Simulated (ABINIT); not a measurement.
**Geometry relaxation of B (part 4 of 4)**

B (Cmcm, 4 atoms in the cell); Kohn-Sham DFT of a periodic cell, LDA, PseudoDojo NC SR LDA v0.4.1 standard, no spin polarisation (ABINIT 10.8.3); cutoff 1034.03 eV, 7×7×7 k-mesh, fermi-dirac of 0.05 eV. The structure was built on a prototype by a generator; it need not be a known phase.

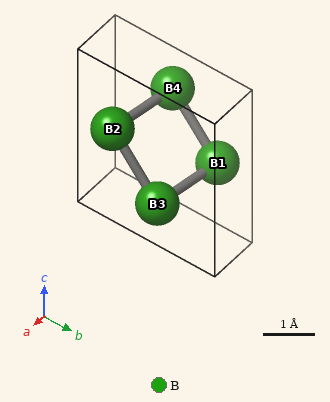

Fig. 1: The geometry at step 4 of the log (ball-and-stick view of the reduced cell, seen slightly off an axis; atoms are numbered from 1 in the order of the input).

## Log, continued
```
 Cartesian coordinates (xcart) [bohr]
  6.58382534430013E+00 -9.41059088767092E-01  4.17724365564629E+00
  3.33221767426412E+00  9.41059088767091E-01  1.39241455188210E+00
  6.58382534430013E+00  9.41059088767092E-01  1.39241455188210E+00
  3.33221767426412E+00 -9.41059088767091E-01  4.17724365564629E+00
 Reduced coordinates (xred)
  8.15599243698556E-01  5.12314588860312E-01  7.50000000000000E-01
  1.84400756301444E-01  4.87685411139688E-01  2.50000000000000E-01
  5.12314588860312E-01  8.15599243698556E-01  2.50000000000000E-01
  4.87685411139688E-01  1.84400756301444E-01  7.50000000000000E-01
 Cartesian forces (fcart) [Ha/bohr]; max,rms= 2.35340E-06 1.45459E-06 (free atoms)
 -8.99461599405794E-07 -2.35339615320836E-06 -0.00000000000000E+00
  8.99461599405794E-07  2.35339615320836E-06 -0.00000000000000E+00
 -8.99461599405793E-07  2.35339615320836E-06 -0.00000000000000E+00
  8.99461599405793E-07 -2.35339615320836E-06 -0.00000000000000E+00
 Gradient of E wrt nuclear positions in reduced coordinates (gred)
 -2.84278072221122E-06  1.17618806354657E-05  0.00000000000000E+00
  2.84278072221122E-06 -1.17618806354657E-05 -0.00000000000000E+00
  1.17618806354657E-05 -2.84278072221122E-06 -0.00000000000000E+00
 -1.17618806354657E-05  2.84278072221122E-06 -0.00000000000000E+00
 Scale of Primitive Cell (acell) [bohr]
  5.84892357939941E+00  5.84892357939941E+00  5.56965820752839E+00
 Real space primitive translations (rprimd) [bohr]
  4.95802150928213E+00 -3.10289054772323E+00  0.00000000000000E+00
  4.95802150928213E+00  3.10289054772323E+00  0.00000000000000E+00
  0.00000000000000E+00  0.00000000000000E+00  5.56965820752839E+00
 Unitary Cell Volume (ucvol) [Bohr^3]=  1.71369450166710E+02
 Angles (23,13,12)= [degrees]
  9.00000000000000E+01  9.00000000000000E+01  6.40793337318812E+01
 Lengths [Bohr]
  5.84892357939941E+00  5.84892357939941E+00  5.56965820752839E+00
 Stress tensor in cartesian coordinates (strten) [Ha/bohr^3]
 -1.77493843018205E-07  0.00000000000000E+00  0.00000000000000E+00
  0.00000000000000E+00 -1.00385445582843E-07  0.00000000000000E+00
  0.00000000000000E+00  0.00000000000000E+00  2.91137903041770E-07
 Total energy (etotal) [Ha]= -1.17932029806694E+01

 Difference of energy with previous step (new-old):
           Absolute (Ha)=-1.97712E-09
           Relative     =-1.67649E-10

--- Iteration: ( 9/50) Internal Cycle: (1/1)
--------------------------------------------------------------------------------

---SELF-CONSISTENT-FIELD CONVERGENCE--------------------------------------------

--- !BeginCycle
iteration_state: {dtset: 1, itime: 9, icycle: 1, }
solver: {iscf: 7, nstep: 80, nline: 4, wfoptalg: 0, }
tolerances: {tolvrs: 1.00E-12, }
...

     iter   Etot(hartree)      deltaE(h)  residm     vres2
 ETOT  1  -11.793202981290    -1.179E+01 1.494E-07 1.092E-06
 ETOT  2  -11.793202981418    -1.276E-10 1.068E-07 5.064E-09
 ETOT  3  -11.793202981419    -5.294E-13 5.830E-08 2.284E-10
 ETOT  4  -11.793202981419    -1.066E-13 7.488E-08 2.827E-12
 ETOT  5  -11.793202981419     4.441E-14 4.090E-08 1.467E-14

 At SCF step    5       vres2   =  1.47E-14 < tolvrs=  1.00E-12 =>converged.

 Cartesian components of stress tensor (hartree/bohr^3)
  sigma(1 1)= -9.32612589E-08  sigma(3 2)=  0.00000000E+00
  sigma(2 2)=  2.25464771E-08  sigma(3 1)=  0.00000000E+00
  sigma(3 3)=  3.09607646E-08  sigma(2 1)=  0.00000000E+00

--- !ResultsGS
iteration_state: {dtset: 1, itime: 9, icycle: 1, }
comment   : Summary of ground state results
lattice_vectors:
- [  4.9580524,  -3.1029222,   0.0000000, ]
- [  4.9580524,   3.1029222,   0.0000000, ]
- [  0.0000000,   0.0000000,   5.5695587, ]
lattice_lengths: [   5.84897,    5.84897,    5.56956, ]
lattice_angles: [ 90.000,  90.000,  64.080, ] # degrees, (23, 13, 12)
lattice_volume:   1.7136921E+02
convergence: {deltae:  4.441E-14, res2:  1.467E-14, residm:  4.090E-08, diffor: null, }
etotal    :  -1.17932030E+01
entropy   :   0.00000000E+00
fermie    :   3.75140538E-01
cartesian_stress_tensor: # hartree/bohr^3
- [ -9.32612589E-08,   0.00000000E+00,   0.00000000E+00, ]
- [  0.00000000E+00,   2.25464771E-08,   0.00000000E+00, ]
- [  0.00000000E+00,   0.00000000E+00,   3.09607646E-08, ]
pressure_GPa:   3.8987E-04
xred      :
- [  8.1560E-01,   5.1231E-01,   7.5000E-01,  B]
- [  1.8440E-01,   4.8769E-01,   2.5000E-01,  B]
- [  5.1231E-01,   8.1560E-01,   2.5000E-01,  B]
- [  4.8769E-01,   1.8440E-01,   7.5000E-01,  B]
cartesian_forces: # hartree/bohr
- [  6.50813215E-07,  -2.01570530E-06,  -0.00000000E+00, ]
- [ -6.50813215E-07,   2.01570530E-06,  -0.00000000E+00, ]
- [  6.50813215E-07,   2.01570530E-06,  -0.00000000E+00, ]
- [ -6.50813215E-07,  -2.01570530E-06,  -0.00000000E+00, ]
force_length_stats: {min:   2.11816564E-06, max:   2.11816564E-06, mean:   2.11816564E-06, }
...

 Integrated electronic density in atomic spheres:
 ------------------------------------------------
 Atom  Sphere_radius  Integrated_density
    1        2.00000          2.92199623
    2        2.00000          2.92199623
    3        2.00000          2.92199623
    4        2.00000          2.92199623

---OUTPUT-----------------------------------------------------------------------

 Cartesian coordinates (xcart) [bohr]
  6.58386175425353E+00 -9.41073363365644E-01  4.17716904383772E+00
  3.33224305383175E+00  9.41073363365644E-01  1.39238968127924E+00
  6.58386175425353E+00  9.41073363365645E-01  1.39238968127924E+00
  3.33224305383175E+00 -9.41073363365644E-01  4.17716904383772E+00
 Reduced coordinates (xred)
  8.15599529436162E-01  5.12313372187317E-01  7.50000000000000E-01
  1.84400470563838E-01  4.87686627812683E-01  2.50000000000000E-01
  5.12313372187317E-01  8.15599529436162E-01  2.50000000000000E-01
  4.87686627812683E-01  1.84400470563838E-01  7.50000000000000E-01
 Cartesian forces (fcart) [Ha/bohr]; max,rms= 2.01571E-06 1.22292E-06 (free atoms)
  6.50813215088894E-07 -2.01570529676304E-06 -0.00000000000000E+00
 -6.50813215088894E-07  2.01570529676304E-06 -0.00000000000000E+00
  6.50813215088894E-07  2.01570529676304E-06 -0.00000000000000E+00
 -6.50813215088894E-07 -2.01570529676304E-06 -0.00000000000000E+00
 Gradient of E wrt nuclear positions in reduced coordinates (gred)
 -9.48134282660695E-06  3.02781077529853E-06 -0.00000000000000E+00
  9.48134282660695E-06 -3.02781077529853E-06 -0.00000000000000E+00
  3.02781077529853E-06 -9.48134282660695E-06 -0.00000000000000E+00
 -3.02781077529853E-06  9.48134282660695E-06  0.00000000000000E+00
 Scale of Primitive Cell (acell) [bohr]
  5.84896658293084E+00  5.84896658293084E+00  5.56955872511696E+00
 Real space primitive translations (rprimd) [bohr]
  4.95805240404264E+00 -3.10292224314575E+00  0.00000000000000E+00
  4.95805240404264E+00  3.10292224314575E+00  0.00000000000000E+00
  0.00000000000000E+00  0.00000000000000E+00  5.56955872511696E+00
 Unitary Cell Volume (ucvol) [Bohr^3]=  1.71369207567546E+02
 Angles (23,13,12)= [degrees]
  9.00000000000000E+01  9.00000000000000E+01  6.40795390093516E+01
 Lengths [Bohr]
  5.84896658293084E+00  5.84896658293084E+00  5.56955872511696E+00
 Stress tensor in cartesian coordinates (strten) [Ha/bohr^3]
 -9.32612589359810E-08  0.00000000000000E+00  0.00000000000000E+00
  0.00000000000000E+00  2.25464771375430E-08  0.00000000000000E+00
  0.00000000000000E+00  0.00000000000000E+00  3.09607646169913E-08
 Total energy (etotal) [Ha]= -1.17932029814186E+01

 Difference of energy with previous step (new-old):
           Absolute (Ha)=-7.49166E-10
           Relative     =-6.35252E-11

 At Broyd/MD step   9, gradients are converged :
  max grad (force/stress) = 9.3261E-06 < tolmxf= 2.0000E-05 ha/bohr (free atoms)

================================================================================

 ----iterations are completed or convergence reached----

 Mean square residual over all n,k,spin=   66.234E-12; max=  40.899E-09
 reduced coordinates (array xred) for    4 atoms
       0.815599529436      0.512313372187      0.750000000000
       0.184400470564      0.487686627813      0.250000000000
       0.512313372187      0.815599529436      0.250000000000
       0.487686627813      0.184400470564      0.750000000000
 rms dE/dt=  5.7464E-06; max dE/dt=  9.4813E-06; dE/dt below (all hartree)
    1      -0.000009481343      0.000003027811      0.000000000000
    2       0.000009481343     -0.000003027811      0.000000000000
    3       0.000003027811     -0.000009481343      0.000000000000
    4      -0.000003027811      0.000009481343      0.000000000000

 cartesian coordinates (angstrom) at end:
    1      3.48402959772321    -0.49799457734309     2.21046266258879
    2      1.76334708408131     0.49799457734309     0.73682088752960
    3      3.48402959772321     0.49799457734309     0.73682088752960
    4      1.76334708408131    -0.49799457734309     2.21046266258879

 cartesian forces (hartree/bohr) at end:
    1      0.00000065081322    -0.00000201570530    -0.00000000000000
    2     -0.00000065081322     0.00000201570530    -0.00000000000000
    3      0.00000065081322     0.00000201570530    -0.00000000000000
    4     -0.00000065081322    -0.00000201570530    -0.00000000000000
 frms,max,avg= 1.2229235E-06 2.0157053E-06   0.000E+00  0.000E+00  0.000E+00 h/b

 cartesian forces (eV/Angstrom) at end:
    1      0.00003346616108    -0.00010365173385    -0.00000000000000
    2     -0.00003346616108     0.00010365173385    -0.00000000000000
    3      0.00003346616108     0.00010365173385    -0.00000000000000
    4     -0.00003346616108    -0.00010365173385    -0.00000000000000
 frms,max,avg= 6.2885255E-05 1.0365173E-04   0.000E+00  0.000E+00  0.000E+00 e/A
 length scales=  5.848966582931  5.848966582931  5.569558725117 bohr
              =  3.095139820920  3.095139820920  2.947283550118 angstroms
 Fermi (or HOMO) energy (hartree) =   0.37514   Average Vxc (hartree)=  -0.45899
 Eigenvalues (hartree) for nkpt=  64  k points:
 kpt#   1, nband= 10, wtk=  0.00292, kpt=  0.0000  0.0000  0.0000 (reduced coord)
  -0.28245    0.09429    0.17030    0.20137    0.23040    0.31937    0.39180    0.46681
   0.47590    0.57848
      occupation numbers for kpt#   1
   2.00000    2.00000    2.00000    2.00000    2.00000    2.00000    0.00023    0.00000
   0.00000    0.00000
 prteigrs : prtvol=0 or 1, do not print more k-points.

--- !EnergyTerms
iteration_state     : {dtset: 1, itime: 9, icycle: 1, }
comment             : Components of total free energy in Hartree
kinetic             :  8.52690767595748E+00
hartree             :  5.52659265990465E-01
xc                  : -5.00671239087830E+00
Ewald energy        : -1.39934969658205E+01
psp_core            :  8.94543407241721E-01
local_psp           : -2.81151888233571E+00
non_local_psp       :  4.45405561251808E-02
internal            : -1.17930773337197E+01
'-kT*entropy'       : -1.25647698882568E-04
total_energy        : -1.17932029814186E+01
total_energy_eV     : -3.20909401404636E+02
band_energy         :  9.34298586645771E-01
...

 rms coord change=  5.3289E-04   atom, delta coord (reduced):
     1        0.000809529436      0.000443372187      0.000000000000
     2       -0.000809529436     -0.000443372187      0.000000000000
     3        0.000443372187      0.000809529436      0.000000000000
     4       -0.000443372187     -0.000809529436      0.000000000000

 Cartesian components of stress tensor (hartree/bohr^3)
  sigma(1 1)= -9.32612589E-08  sigma(3 2)=  0.00000000E+00
  sigma(2 2)=  2.25464771E-08  sigma(3 1)=  0.00000000E+00
  sigma(3 3)=  3.09607646E-08  sigma(2 1)=  0.00000000E+00

-Cartesian components of stress tensor (GPa)         [Pressure=  3.8987E-04 GPa]
- sigma(1 1)= -2.74384097E-03  sigma(3 2)=  0.00000000E+00
- sigma(2 2)=  6.63340259E-04  sigma(3 1)=  0.00000000E+00
- sigma(3 3)=  9.10897144E-04  sigma(2 1)=  0.00000000E+00

== END DATASET(S) ==============================================================
================================================================================

 -outvars: echo values of variables after computation  --------
            acell      5.8489665829E+00  5.8489665829E+00  5.5695587251E+00 Bohr
           etotal     -1.1793202981E+01
            fcart      6.5081321509E-07 -2.0157052968E-06 -0.0000000000E+00
                      -6.5081321509E-07  2.0157052968E-06 -0.0000000000E+00
                       6.5081321509E-07  2.0157052968E-06 -0.0000000000E+00
                      -6.5081321509E-07 -2.0157052968E-06 -0.0000000000E+00
            rprim      8.4768007027E-01 -5.3050777418E-01  0.0000000000E+00
                       8.4768007027E-01  5.3050777418E-01  0.0000000000E+00
                       0.0000000000E+00  0.0000000000E+00  1.0000000000E+00
           strten     -9.3261258936E-08  2.2546477138E-08  3.0960764617E-08
                       0.0000000000E+00  0.0000000000E+00  0.0000000000E+00
           xangst      3.4840295977E+00 -4.9799457734E-01  2.2104626626E+00
                       1.7633470841E+00  4.9799457734E-01  7.3682088753E-01
                       3.4840295977E+00  4.9799457734E-01  7.3682088753E-01
                       1.7633470841E+00 -4.9799457734E-01  2.2104626626E+00
             xred      8.1559952944E-01  5.1231337219E-01  7.5000000000E-01
                       1.8440047056E-01  4.8768662781E-01  2.5000000000E-01
                       5.1231337219E-01  8.1559952944E-01  2.5000000000E-01
                       4.8768662781E-01  1.8440047056E-01  7.5000000000E-01
 Calculation completed.
```

## Trajectory as extended XYZ (Å, eV, eV/Å), 9 frames, from step=0 to step=8
```
4
Lattice="2.6528 -1.6637 0.0000 2.6528 1.6637 0.0000 0.0000 0.0000 2.9833" Properties=species:S:1:pos:R:3:forces:R:3 step=0 energy=-320.88249
B     3.5194   -0.5040    2.2375    0.0479   0.0334   0.0000
B     1.7862    0.5040    0.7458   -0.0479  -0.0334   0.0000
B     3.5194    0.5040    0.7458    0.0479  -0.0334   0.0000
B     1.7862   -0.5040    2.2375   -0.0479   0.0334   0.0000
4
Lattice="2.6293 -1.6486 0.0000 2.6293 1.6486 0.0000 0.0000 0.0000 2.9563" Properties=species:S:1:pos:R:3:forces:R:3 step=1 energy=-320.90710
B     3.4887   -0.4991    2.2172    0.0972  -0.0178   0.0000
B     1.7699    0.4991    0.7391   -0.0972   0.0178   0.0000
B     3.4887    0.4991    0.7391    0.0972   0.0178   0.0000
B     1.7699   -0.4991    2.2172   -0.0972  -0.0178   0.0000
4
Lattice="2.6241 -1.6420 0.0000 2.6241 1.6420 0.0000 0.0000 0.0000 2.9469" Properties=species:S:1:pos:R:3:forces:R:3 step=2 energy=-320.90920
B     3.4831   -0.4973    2.2101    0.0572  -0.0237   0.0000
B     1.7651    0.4973    0.7367   -0.0572   0.0237   0.0000
B     3.4831    0.4973    0.7367    0.0572   0.0237   0.0000
B     1.7651   -0.4973    2.2101   -0.0572  -0.0237   0.0000
4
Lattice="2.6244 -1.6415 0.0000 2.6244 1.6415 0.0000 0.0000 0.0000 2.9468" Properties=species:S:1:pos:R:3:forces:R:3 step=3 energy=-320.90933
B     3.4842   -0.4974    2.2101    0.0294  -0.0154   0.0000
B     1.7647    0.4974    0.7367   -0.0294   0.0154   0.0000
B     3.4842    0.4974    0.7367    0.0294   0.0154   0.0000
B     1.7647   -0.4974    2.2101   -0.0294  -0.0154   0.0000
4
Lattice="2.6243 -1.6416 0.0000 2.6243 1.6416 0.0000 0.0000 0.0000 2.9473" Properties=species:S:1:pos:R:3:forces:R:3 step=4 energy=-320.90940
B     3.4847   -0.4977    2.2105    0.0021  -0.0037   0.0000
B     1.7639    0.4977    0.7368   -0.0021   0.0037   0.0000
B     3.4847    0.4977    0.7368    0.0021   0.0037   0.0000
B     1.7639   -0.4977    2.2105   -0.0021  -0.0037   0.0000
4
Lattice="2.6239 -1.6418 0.0000 2.6239 1.6418 0.0000 0.0000 0.0000 2.9474" Properties=species:S:1:pos:R:3:forces:R:3 step=5 energy=-320.90940
B     3.4843   -0.4979    2.2106   -0.0007  -0.0010   0.0000
B     1.7635    0.4979    0.7369    0.0007   0.0010   0.0000
B     3.4843    0.4979    0.7369   -0.0007   0.0010   0.0000
B     1.7635   -0.4979    2.2106    0.0007  -0.0010   0.0000
4
Lattice="2.6237 -1.6420 0.0000 2.6237 1.6420 0.0000 0.0000 0.0000 2.9474" Properties=species:S:1:pos:R:3:forces:R:3 step=6 energy=-320.90940
B     3.4840   -0.4980    2.2105   -0.0003  -0.0001   0.0000
B     1.7633    0.4980    0.7368    0.0003   0.0001   0.0000
B     3.4840    0.4980    0.7368   -0.0003   0.0001   0.0000
B     1.7633   -0.4980    2.2105    0.0003  -0.0001   0.0000
4
Lattice="2.6237 -1.6420 0.0000 2.6237 1.6420 0.0000 0.0000 0.0000 2.9473" Properties=species:S:1:pos:R:3:forces:R:3 step=7 energy=-320.90940
B     3.4840   -0.4980    2.2105    0.0000  -0.0001   0.0000
B     1.7633    0.4980    0.7368    0.0000   0.0001   0.0000
B     3.4840    0.4980    0.7368    0.0000   0.0001   0.0000
B     1.7633   -0.4980    2.2105    0.0000  -0.0001   0.0000
4
Lattice="2.6237 -1.6420 0.0000 2.6237 1.6420 0.0000 0.0000 0.0000 2.9473" Properties=species:S:1:pos:R:3:forces:R:3 step=8 energy=-320.90940
B     3.4840   -0.4980    2.2105    0.0000  -0.0001   0.0000
B     1.7633    0.4980    0.7368    0.0000   0.0001   0.0000
B     3.4840    0.4980    0.7368    0.0000   0.0001   0.0000
B     1.7633   -0.4980    2.2105    0.0000  -0.0001   0.0000
```

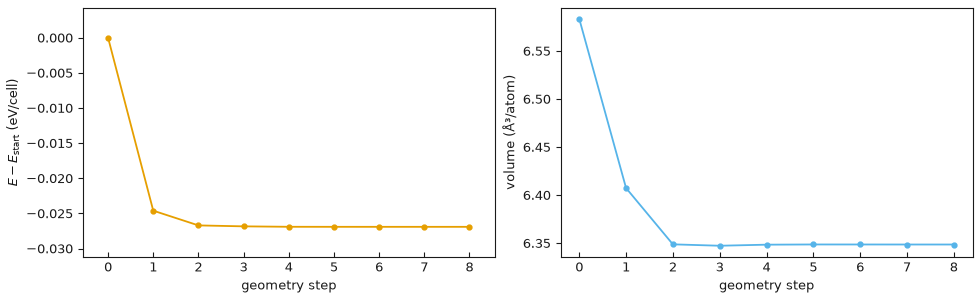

Fig. 2: Progress of the relaxation, step by step (steps are counted from 0).

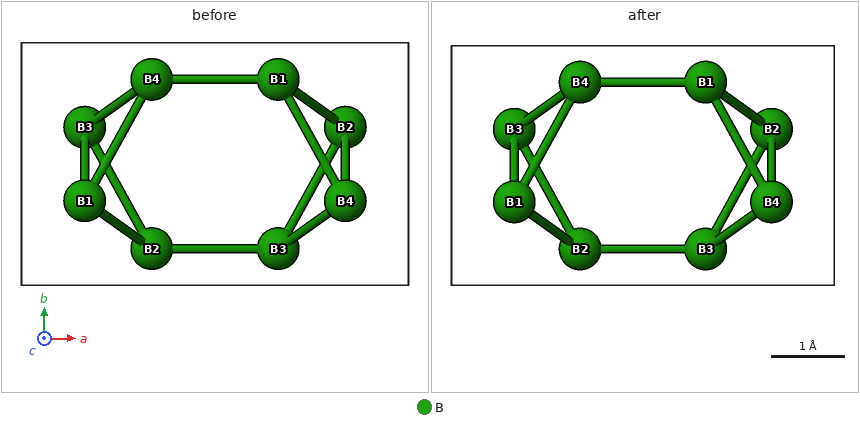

Fig. 3: Before (left) and after (right) the relaxation, at one scale (ball-and-stick view of the cell 2 times as large as that of the calculation, set on its symmetry axes, along the c axis). The atoms keep their places relative to the cell (all moves are under 0.005 Å). The volume changes by −3.6 %, with a 5.306 → 5.247 Å (−1.1 %), b 3.327 → 3.284 Å (−1.3 %), c 2.983 → 2.947 Å (−1.2 %). Distances before and after: B1–B4 1.901 → 1.874 Å, B1–B2 1.871 → 1.845 Å, B1–B3 1.800 → 1.779 Å. The space group stays Cmcm (No. 63). After 8 geometry steps the energy has fallen by 26.9 meV per cell of the calculation. Largest force component: 0.048 eV/Å at the start, 0.0001 eV/Å at the end. (Atoms are counted from 1 in the order of the input.)

This output came from the following input.

## Input file
```
# Pseudopotentials
pp_dirpath "./"
pseudos "B.upf"

# Structure
acell 3.1313434942 3.1313434942 2.98329 Angstrom
rprim
     0.8471763015    -0.5313118804     0.0000000000
     0.8471763015     0.5313118804     0.0000000000
     0.0000000000     0.0000000000     1.0000000000
ntypat 1
znucl 5
natom 4
typat 1 1 1 1
chkprim 0
chksymtnons 0
tolsym 1.0e-6
xred
   0.8147900000   0.5118700000            3/4
   0.1852100000   0.4881300000            1/4
   0.5118700000   0.8147900000            1/4
   0.4881300000   0.1852100000            3/4

# Plane-wave basis
ecut 38.0
ecutsm 0.5

# k points
kptopt 1
ngkpt 7 7 7
nshiftk 1
shiftk 0.0 0.0 0.0

# Exchange and correlation
ixc 7

# Bands and occupations
nband 10
occopt 3
tsmear 0.00183747

# SCF cycle
nstep 80
tolvrs 1.0e-12

# Output
iomode 3
prteig 0
prtebands 0
prtwf 0
prtden 0

# Relaxation
ionmov 2
optcell 2
ntime 50
tolmxf 2.0e-5
dilatmx 1.08
```

Launch command:
```bash
abinit run.abi > log 2>&1
```

## Summary

- outcome: converged
- space group (tolerance 0.01 Å): Cmcm (63)
- electrons treated: 12
- free energy: −320.9094 eV
- Fermi energy: 10.208 eV
- gap on the k-point mesh: none (metallic)
- pressure: 0.00 GPa
- final volume: 25.39 Å³
- largest force (length of the vector) at the end: under 0.001 eV/Å
- final cell: a = 3.095 Å, b = 3.095 Å, c = 2.947 Å, α = 90.00°, β = 90.00°, γ = 64.08°
- hardware: 1 thread of Arm Neoverse V1, 112 GiB of memory available, shared host
- wall time: 3.9 min
- peak memory: 0.09 GiB
